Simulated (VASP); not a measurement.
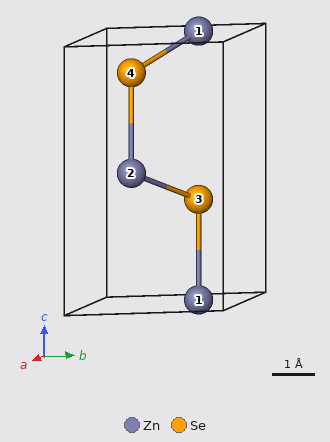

**Figure 1.** The input geometry (ball-and-stick view of the cell of the calculation, seen slightly off an axis; atoms are numbered from 1 in the order of the input). Near neighbours in the crystal (not all of them lie inside the picture): Zn has 4 Se at 2.45 to 2.46 Å; Se has 4 Zn at 2.45 to 2.46 Å.

# ZnSe: single-point calculation

The run: single-point calculation of ZnSe (4 atoms in the cell). Method and program: DFT, HSE06, plane waves, PAW (VASP 6.6.1).

The structure was built on a prototype by a generator. The run did not end well. The geometry comes from this level: r2SCAN.

### INCAR
```
AEXX = 0.250000
ENCUT = 520.000000
HFSCREEN = 0.207900
SIGMA = 0.010000
EDIFF = 1.00e-07
ALGO = Normal
GGA = PE
PREC = Accurate
PRECFOCK = Fast
IBRION = -1
ISIF = 2
ISMEAR = 0
ISTART = 1
NBANDS = 26
NELM = 120
NSW = 0
LASPH = .TRUE.
LCHARG = .FALSE.
LHFCALC = .TRUE.
LWAVE = .FALSE.
LREAL = .FALSE.
```

### KPOINTS
```
KPOINTS created by Atomic Simulation Environment
0
Gamma
6 6 4
0 0 0
```

### KPOINTS_OPT
```
special points
6
Reciprocal
0.0000000000 0.0000000000 0.0000000000 1
0.5000000000 0.0000000000 0.0000000000 1
0.3333333333 0.3333333333 0.0000000000 1
0.0000000000 0.0000000000 0.5000000000 1
0.5000000000 0.0000000000 0.5000000000 1
0.3333333333 0.3333333333 0.5000000000 1
```

### POSCAR
```
Zn Se
 1.0000000000000000
     3.9997796093151670   -0.0000000000285287   -0.0000000000000000
    -1.9998898046328764    3.4639107512201956   -0.0000000000000000
    -0.0000000000000000    0.0000000000000000    6.5694959725439190
 Zn  Se
   2   2
Cartesian
  0.0000000000164713  2.3092738341372869  0.0030575296016901
  1.9998898046658187  1.1546369170543789  3.2878055158736497
  0.0000000000164713  2.3092738341372869  2.4605034601022790
  1.9998898046658187  1.1546369170543789  5.7452514463742386
```

Run on 1 CPU thread, shared host.

Run as:
```bash
mpirun -np 1 vasp_std
```

### OSZICAR
```
N       E                     dE             d eps       ncg     rms          rms(c)
DAV:   1    -0.148664441323E+02   -0.14866E+02   -0.14671E+00  1412   0.278E+01    0.304E+00
DAV:   2    -0.148399256997E+02    0.26518E-01   -0.48848E-01  1266   0.102E+01    0.156E+00
DAV:   3    -0.148412264792E+02   -0.13008E-02   -0.44657E-02  1316   0.254E+00    0.964E-01
DAV:   4    -0.148409000008E+02    0.32648E-03   -0.41936E-03  1184   0.647E-01    0.557E-01
DAV:   5    -0.148406644348E+02    0.23557E-03   -0.34344E-04  1254   0.140E-01    0.315E-01
DAV:   6    -0.148405961301E+02    0.68305E-04   -0.83923E-05  1164   0.763E-02    0.174E-01
DAV:   7    -0.148405693807E+02    0.26749E-04   -0.93837E-06  1142   0.230E-02    0.949E-02
DAV:   8    -0.148405595385E+02    0.98423E-05   -0.36502E-06  1150   0.127E-02    0.507E-02
DAV:   9    -0.148405560609E+02    0.34776E-05   -0.13680E-06  1150   0.786E-03    0.268E-02
DAV:  10    -0.148405547598E+02    0.13010E-05   -0.45509E-07  1152   0.473E-03    0.142E-02
DAV:  11    -0.148405542231E+02    0.53677E-06   -0.16105E-07   980   0.294E-03    0.758E-03
DAV:  12    -0.148405539814E+02    0.24162E-06   -0.63234E-08   750   0.188E-03    0.414E-03
DAV:  13    -0.148405538599E+02    0.12156E-06   -0.24877E-08   598   0.120E-03    0.232E-03
DAV:  14    -0.148405537876E+02    0.72214E-07   -0.95441E-09   574   0.738E-04
   1 F= -.14840554E+02 E0= -.14840554E+02  d E =-.827244E-12
       N       E                     dE             ncg
DAV:   1     0.160342222646E+04   -0.42756E+04      312
DAV:   2    -0.992110296614E+01   -0.16133E+04      328
DAV:   3    -0.177539226170E+03   -0.16762E+03      356
```

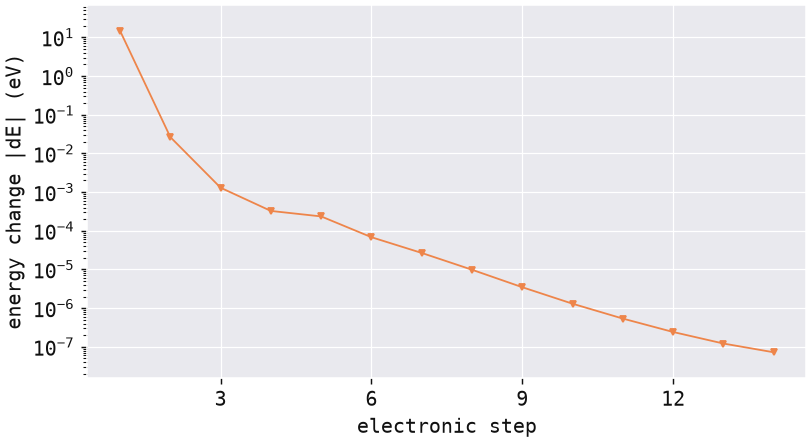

**Figure 2.** Convergence of the self-consistent field: energy change |dE| against the electronic step. It takes 14 electronic steps.

### What the run reported

- outcome: stopped at the time limit
- space group (tolerance 0.01 Å): P6₃mc (186)
- wall time: 4 h
- peak memory: 0.46 GiB

The run was cut off by its time limit, so the output is incomplete.

Hardware: one MPI rank of Intel Xeon Platinum 8488C. The machine was shared with other jobs.
